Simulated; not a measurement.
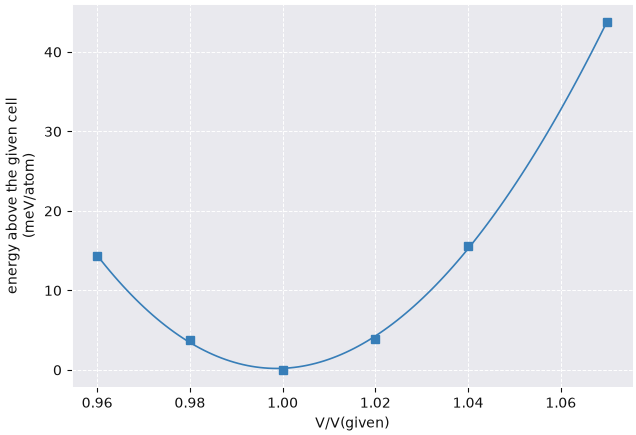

The figure shows the energy above the given cell against V/V(given) for PaC, space group Fm-3m (No. 225) (cell built by us, not taken from a database).

Cell as given: a = 3.599 Å, b = 3.599 Å, c = 3.599 Å, α = 60.00°, β = 60.00°, γ = 60.00°; 2 atoms.

Computed with an electronic-structure code: plane-wave density functional theory, PAW datasets, Gaussian smearing 0.05 eV: equation of state, the given cell scaled in volume with shape and atoms relaxed at each volume (as far as symmetry leaves them free); third-order Birch-Murnaghan fit. Level: r2SCAN, collinear spin, no spin-orbit coupling. The state reached is without moments.

```tsv
setting	value
PAW set	soft_2
wave cutoff	500 eV
k mesh	12×12×12
```

V(given) is 16.47 Å³/atom.

This calculation gives: equilibrium volume 16.45 Å³/atom and bulk modulus 178 GPa.

Now C is replaced by As on all its sites, which gives PaAs in the same structure. The second calculation uses k mesh 10×10×10. What happens?

The equilibrium volume rises from 16.45 to 24.16 Å³/atom (+47 %) and the bulk modulus falls from 178 to 122 GPa (−31 %).

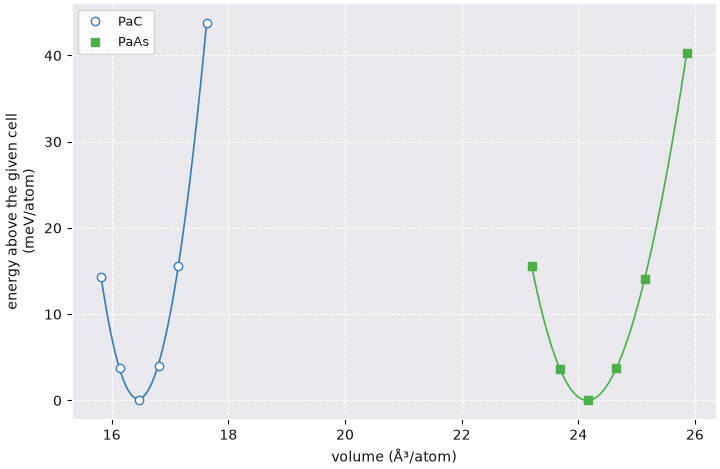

The two results together.

For both, limits of the calculation: not tested for a lower state; in some of the runs the starting moments died away.

V0 and the bulk modulus come from third-order Birch–Murnaghan fits.

Time and hardware: 12 of the runs behind this (inputs of 2 atoms) took 5.7 to 67 s of wall time each (median 26 s), on 2 threads (processor not recorded). The program was a development build.
